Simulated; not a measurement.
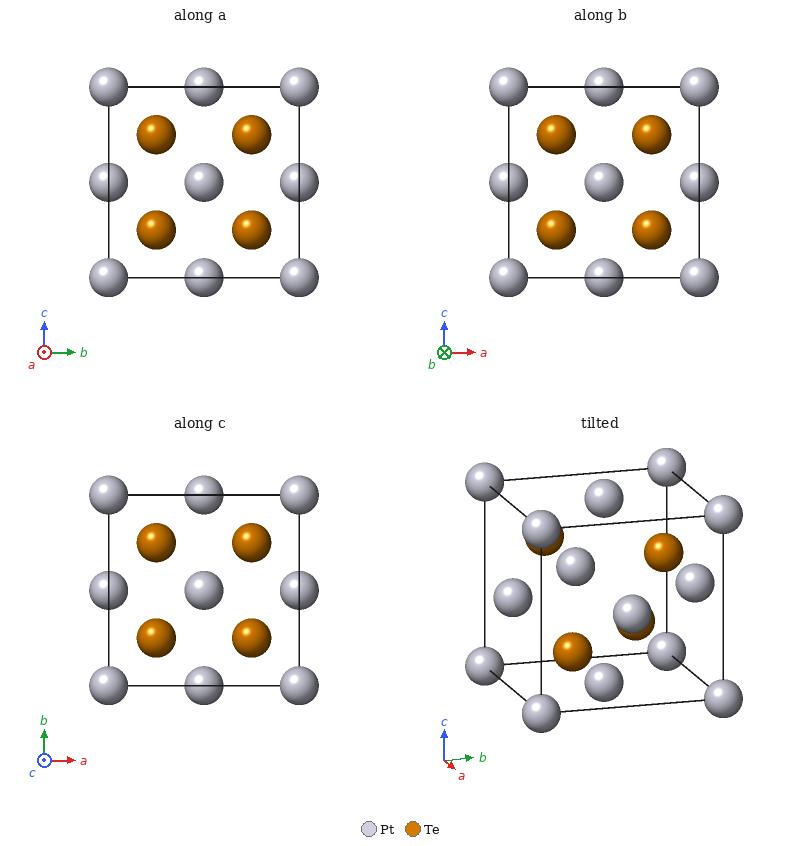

The crystal in a spheres-only representation, seen along the a axis, along the b axis, along the c axis and slightly off an axis. The conventional unit cell is outlined; an atom on or near a face, edge or corner is repeated at each equivalent position.

Lattice parameters: a = 6.2981 Å, b = 6.2981 Å, c = 6.2981 Å, α = 90.000°, β = 90.000°, γ = 90.000°.

Q: From the views, write a CIF with its space group and independent sites.

A:
```cif
data_structure
_symmetry_space_group_name_H-M 'F -4 3 m'
_symmetry_Int_Tables_number 216
_cell_length_a 6.2981
_cell_length_b 6.2981
_cell_length_c 6.2981
_cell_angle_alpha 90.000
_cell_angle_beta 90.000
_cell_angle_gamma 90.000
_cell_volume 249.82
loop_
_atom_site_label
_atom_site_type_symbol
_atom_site_symmetry_multiplicity
_atom_site_Wyckoff_symbol
_atom_site_fract_x
_atom_site_fract_y
_atom_site_fract_z
_atom_site_occupancy
Pt1 Pt 4 a 0.0000 0.0000 0.0000 1
Te1 Te 4 d 0.2500 0.2500 0.7500 1
```

Provenance: a structure type filled with these elements by a generator (whether the compound takes this form wasn't checked). Earlier steps of the study, as a rule a relaxation of our own, may have changed the cell and positions, so they can lie some per cent off the listed ones. The program was used for an electronic-structure calculation on it.

At this level of theory the run's own cell isn't at rest (stretched, at -8 GPa), so its distances can differ from those at equilibrium, the more so the softer the solid.

The PBE single point behind this (2 atoms in its input) needed 3.4 s of wall time on 2 threads of Arm Neoverse V1, with a peak memory of 0.35 GiB. The command was `dft run input.yaml --threads 2 --pin off --max-ram 2662MiB --backend cpu --events-out ev --progress --plain --runs-dir out`. The host was shared, and the program was a development build.
